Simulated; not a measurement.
System: Nb, space group P6_3/mmc (No. 194).

The given structure:
```yaml
crystal:
  lattice:
    - [2.87073, 0.00000, 0.00000]
    - [-1.43536, 2.48612, 0.00000]
    - [0.00000, 0.00000, 5.23517]
  atoms:
    - { symbol: Nb, position: [0.33333, 0.66667, 0.25000] }
    - { symbol: Nb, position: [0.66667, 0.33333, 0.75000] }
```

Input of one of the runs behind the figure:
```
crystal:
  lattice:
    - [2.8319312343, 0.0, 0.0]
    - [-1.4159656172, 2.4525243907, 0.0]
    - [0.0, 0.0, 5.1644204596]
  atoms:
    - { symbol: Nb, position: [0.3333333333, 0.6666666667, 0.25], spin: 1.0 }
    - { symbol: Nb, position: [0.6666666667, 0.3333333333, 0.75], spin: 1.0 }
hamiltonian:
  xc: pbe
  pseudopotentials:
    kind: paw
    paw:
      Nb: "pseudopotentials/Nb.paw"
basis:
  ecutwfc: 420
  fft_grid_basis: typed
kpoints:
  mp_grid: { grid: [14, 14, 7], shift: [0, 0, 0] }
magnetization:
  spin_polarized: true
scf:
  occupations: { method: fermi_dirac, width: 0.05 }
  lower_state_search: "off"
output:
  stress: true
```

Run as:
```bash
dft run input.yaml --threads 2 --pin off --max-ram 6144MiB --backend cpu --events-out ev --progress --plain --runs-dir out
```

Computed with an electronic-structure code: plane-wave DFT, scalar-relativistic PAW made under PBE with cores redone for the functional, no dispersion; the given relaxed cell is scaled uniformly, energy at zero smearing counts from the unscaled cell, pressure at the given Fermi-Dirac smearing is positive in compression. Level: PBE, spin-polarised. The state reached is without moments.

wave cutoff 420 eV; smearing width 0.05 eV; k mesh 14×14×7.

V(given) is 18.68 Å³/atom.

Predict the energy change per atom and pressure against V/V(given). The V/V(given) takes the values 0.88, 0.92, 0.96, 1.00, 1.04, 1.08, 1.12.

A third-order Birch–Murnaghan fit gives V0 = 18.66 Å³/atom, B0 = 161 GPa and B′ = 3.7. The energy change per atom is 162 meV at V/V(given) 0.88 and 115 meV at 1.12; the lowest computed point is at V/V(given) 1.00 (0 meV), in a single well. The pressure falls from 25.90 GPa at V/V(given) 0.88 to −14.86 GPa at 1.12, and changes sign near 1.00.

```
V/V(given)  energy change per atom (meV)  pressure (GPa)
      0.88                           162           25.90
      0.92                            66           15.51
      0.96                            15            6.93
      1.00                             0           -0.16
      1.04                            15           -6.01
      1.08                            55          -10.85
      1.12                           115          -14.86
```

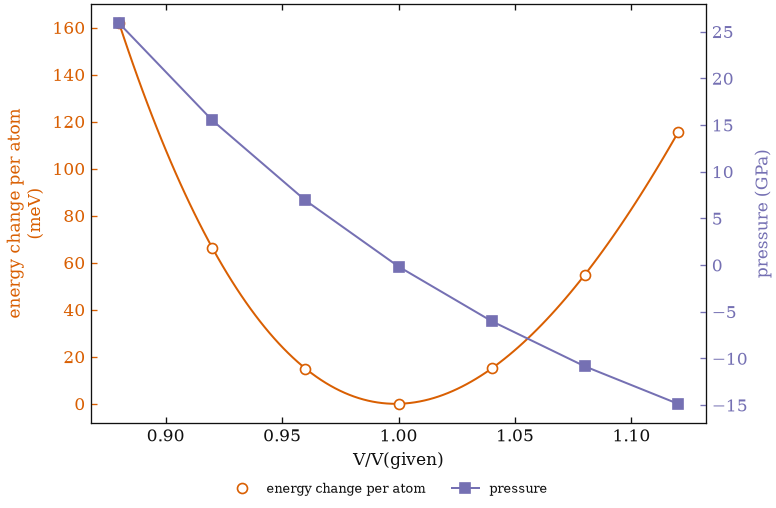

Note: search for a lower magnetic state is off.

Run times: 7 timed runs behind this (PBE equation of state; inputs of 2 atoms) took 3.1 to 5.1 s of wall time each (median 3.3 s), on 2 threads of Intel Xeon 6975P-C (Granite Rapids). The hosts were shared with other jobs. The program was a development build.
